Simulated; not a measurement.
System: GaPt₃, space group Pm-3m (No. 221) (cell built by us, not taken from a database).

Structure:
```
CELL_PARAMETERS angstrom
3.94466 0.00000 0.00000
0.00000 3.94466 0.00000
0.00000 0.00000 3.94466
ATOMIC_POSITIONS crystal
Ga 0.50000 0.50000 0.50000
Pt 0.50000 0.00000 0.00000
Pt 0.00000 0.50000 0.00000
Pt 0.00000 0.00000 0.50000
```

Calculation: harmonic phonon frequencies at the irreducible points of a q mesh with atoms at rest in the given cell, q in fractions of the reciprocal cell vectors, no long-range term at q = 0, imaginary frequencies are negative, the first points where there are many; plane waves with PAW datasets. Level: PBE, no spin polarisation.

- wave cutoff: 420 eV
- k mesh: 12×12×12
- occupations: Fermi–Dirac
- smearing width: 0.15 eV
- pressure: 0 GPa
- phonon method: linear response
- q mesh: 2×2×2

What does the calculation give for the phonon frequencies at several wave vectors (in fractions of the reciprocal vectors of the given cell)?

Imaginary modes appear at (0 −0.5 −0.5) and (−0.5 −0.5 −0.5), the softest at 34.9i cm⁻¹, so the structure is dynamically unstable. The highest mode among the wave vectors computed lies at 204.4 cm⁻¹, at (−0.5 −0.5 −0.5).

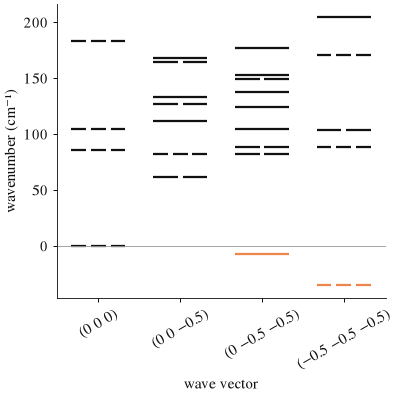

Imaginary frequencies are drawn as negative.

Note: levels loosely converged; metal sensitive to the k mesh; vibrations at or below zero.

The PBE phonon run behind this took 71 min on one thread of Intel Xeon at 2.5 GHz (Skylake/Cascade Lake), with a peak memory of 1.9 GiB. The command was `dft run input.yaml --threads 1 --pin off --max-ram 2560MiB --backend cpu --events-out ev --progress --plain --runs-dir out`. The host was shared with other jobs. The program was a development build.
